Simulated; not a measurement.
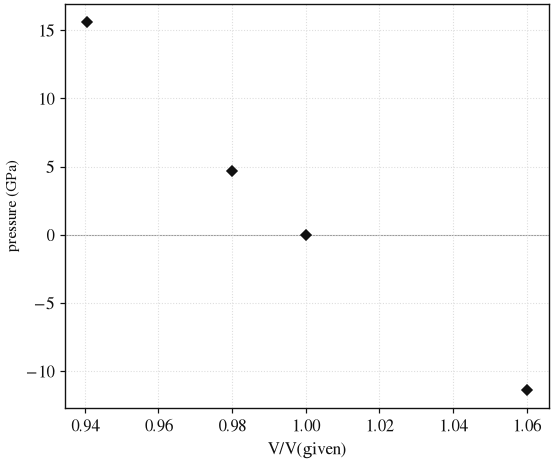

Plotted: pressure against V/V(given) for TiO, space group Fm-3m (No. 225) (cell built by us, not taken from a database).

Cell as given: a = 3.027 Å, b = 3.027 Å, c = 3.027 Å, α = 60.00°, β = 60.00°, γ = 60.00°; 2 atoms.

Computed with an electronic-structure code: periodic Kohn-Sham DFT of a crystal at fixed atoms, scaled to the stated factor times the given cell; pressure positive in compression. Level: PBE.

| setting | value |
| --- | --- |
| method | frozen-core PAW |
| relativity | scalar |
| k mesh | 14×14×14 |
| occupations | Fermi–Dirac |
| smearing width | 0.05 eV |
| wave cutoff | 420 eV |
| PAW set | soft_2 |

V(given) is 9.81 Å³/atom.

The point at V/V(given) 1.020 is left out of the plot. What does the calculation give there?

| V/V(given) | pressure (GPa) |
| --- | --- |
| 1.020 | −4.2 |

Time and hardware: 5 timed runs behind this (inputs of 2 atoms) took 3.6 to 20 s of wall time each (median 4.5 s), on one thread (processor not recorded). The program was a development build.
